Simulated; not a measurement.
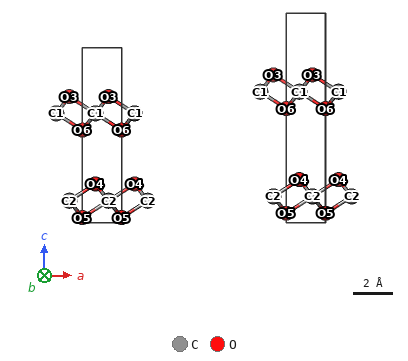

Two geometries of crystalline CO$_{2}$ (built on the SnS2-186 type type), drawn at one scale. One is the start of a relaxation, the other its converged end. Style: ball-and-stick. Shown: the cell of the calculation, along the b axis.

All numbers below come from an electronic-structure code, DFT, r2SCAN+rVV10, plane waves, PAW. Set-up: plane-wave cutoff 500 eV; k-point mesh 12 × 12 × 2; occupations fermi dirac; smearing width 0.03 eV; no spin polarisation; cell and atoms relaxed; force threshold 0.01 eV/Å; at most 120 steps.

Which one is relaxed?

The left one is the relaxed one. The energy falls by 15.0 meV per atom in 7 accepted moves (10 points after the start). Largest force component: 0.043 eV/Å at the start, 0.00013 eV/Å at the end. Pressure: −0.03 GPa at the start and 0.00 GPa at the end. The line search rejected the trial step at point 5 of the run, counted from 0. At 2 points the geometry stayed and the basis and grid were re-selected for the new cell (energy shift of 1.3 meV per atom at most each time). The largest moves relative to the cell, 0.14 Å, are those of O3, O4, O5 and O6. O3 goes along +c. C stays in place. The volume changes by −16.2 %, with a = b 2.345 → 2.349 Å (+0.2 %), c 10.871 → 9.075 Å (−16.5 %). The space group stays P6_3mc (No. 186).

The r2SCAN+rVV10 relaxation behind this (6 atoms in its input) took 38 s (wall time) on 2 threads of Intel Xeon 6975P-C (Granite Rapids), with a peak memory of 0.6 GiB. The command was `dft run input.yaml --threads 2 --pin off --max-ram 2211MiB --backend cpu --events-out ev --progress --plain --runs-dir out`. The host was shared with other jobs. The program was a development build.
